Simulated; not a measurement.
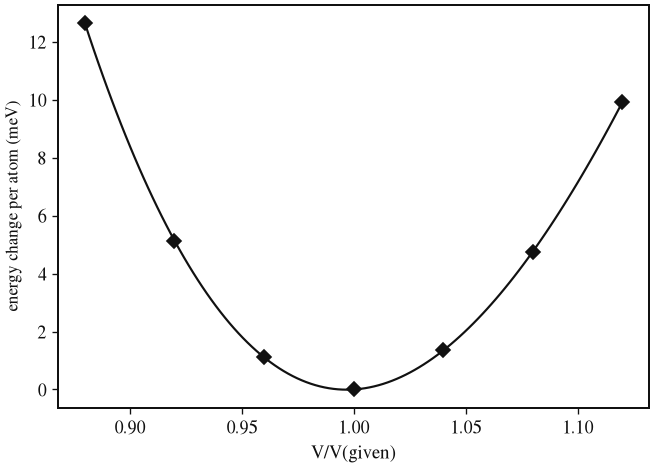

The figure shows the energy change per atom against V/V(given).

How it was computed, with an electronic-structure code: plane-wave DFT, scalar-relativistic PAW made under PBE with cores redone for the functional, no dispersion; the given relaxed cell is scaled uniformly, energy at zero smearing counts from the unscaled cell, pressure at the given Fermi-Dirac smearing is positive in compression. Level: r2SCAN, no spin polarisation.

Q: For which of these solids was it computed?
A. Pd, P6_3/mmc (No. 194), 15.0 Å³/atom
B. Li, Pm-3m (No. 221), 21.1 Å³/atom
C. Tl, P6_3/mmc (No. 194), 29.9 Å³/atom

A: B, Li: energy change per atom from 0.00 meV to 12.64 meV, V0 21.07 Å³/atom, B0 11.7 GPa. The others give: Tl, energy change per atom from 0.00 meV to 55.01 meV, V0 29.88 Å³/atom, B0 31.9 GPa; Pd, energy change per atom from 0 meV to 157 meV, V0 14.95 Å³/atom, B0 183 GPa.

Timing: 21 timed runs behind this (r2SCAN equation of state) needed 1.7 to 47 s of wall time each (median 28 s), on one thread of Intel Xeon Platinum 8259CL (Skylake/Cascade Lake). The hosts were shared with other jobs. The program was a development build.
